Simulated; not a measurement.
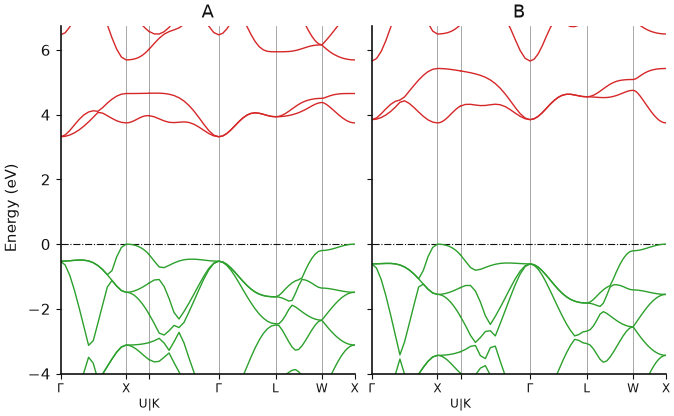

Band structures of two compounds with space group Fm-3m and 3 atoms in the cell that differ in one element, each in its own cell. Zero is the valence-band top, or the Fermi level for a metal. Method: DFT PBE, scalar-relativistic, plane waves, PAW, no spin polarisation.

Which panel is which compound? They are ZrO2 and HfO2.

Answer. A is ZrO2; B is HfO2. Gaps along the path: ZrO2 3.32 eV (indirect), at 11.2 Å³ per atom; HfO2 3.75 eV (direct), at 11.0 Å³ per atom. Going from Zr to the heavier Hf widens the gap by 0.43 eV.

ZrO2: the structure is an invented one, so it need not be a known or stable phase. Spin-orbit coupling is left out, which matters for Hf.

Of two timed runs behind this (PBE single point), the shorter took 17 s of wall time and the longer 27 s, on one thread of Arm Neoverse N1 or Arm Neoverse V1. Shared hosts; development build.
